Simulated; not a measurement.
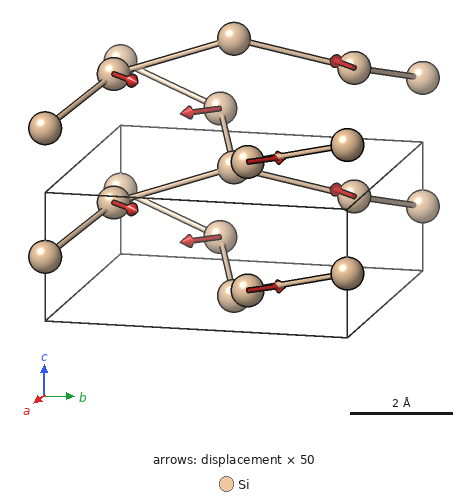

A relaxation of crystalline Si (a generated structure, set up in P-4n2). The starting structure is drawn; red arrows show the displacements (the part carried along by the change of the cell is left out), magnified 50 times.

Style: ball-and-stick. Shown: the cell of the calculation, repeated 1 × 1 × 2 with one cell outlined, slightly off an axis.

These are results of DFT PBE, scalar-relativistic, plane waves, PAW, not measurements.

Input
```yaml
crystal:
  lattice:
    - [6.1493177256, 0.0, 0.0]
    - [0.0, 6.1493177256, 0.0]
    - [0.0, 0.0, 2.6024679024]
  atoms:
    - { symbol: Si, position: [0.1359767765, 0.3640232235, 0.25] }
    - { symbol: Si, position: [0.8640232235, 0.6359767765, 0.25] }
    - { symbol: Si, position: [0.3640232235, 0.8640232235, 0.75] }
    - { symbol: Si, position: [0.6359767765, 0.1359767765, 0.75] }
    - { symbol: Si, position: [0.5, 0.5, 0.0] }
    - { symbol: Si, position: [0.0, 0.0, 0.5] }
basis:
  ecutwfc: 420
kpoints:
  mp_grid: { grid: [6, 6, 14] }
hamiltonian:
  xc: pbe
scf:
  occupations: { method: gaussian, width: 0.1 }
output:
  forces: true
  stress: true
  eigenvalues: true
relax:
  adjacent_minimum: "off"
  f_tol: 0.01
  max_steps: 80
  cell: { stress_tol: 0.05 }
```

Command:
```bash
dft run input.yaml --threads 1 --pin off --max-ram 2560MiB --backend cpu --events-out ev --progress --plain --runs-dir out
```

Q: Describe the change and its energy.

A: The largest moves relative to the cell, 0.019 Å, are those of Si1, Si2, Si3 and Si4. Si4 goes along [1 1 0]. Cell: a = b 6.149 → 6.088 Å (−1.0 %), c 2.602 → 2.645 Å (+1.6 %). Volume −0.4 %. Some distances before and after: Si1–Si5 2.477 → 2.449 Å, Si1–Si2 2.365 → 2.379 Å. The space group stays P-4n2 (No. 118). Over 3 accepted moves (4 points after the start) the energy falls by 16.2 meV per cell of the calculation. The largest force component goes from 0.14 to 0.0056 eV/Å. The pressure goes from −0.16 to −0.04 GPa. At 1 point the geometry stayed and the basis and grid were re-selected for the new cell (energy shift of less than 0.05 meV per cell of the calculation at most each time). Cost: 73 s on 1 thread of Arm Neoverse V2, with other jobs on the host, peak memory 0.39 GiB.
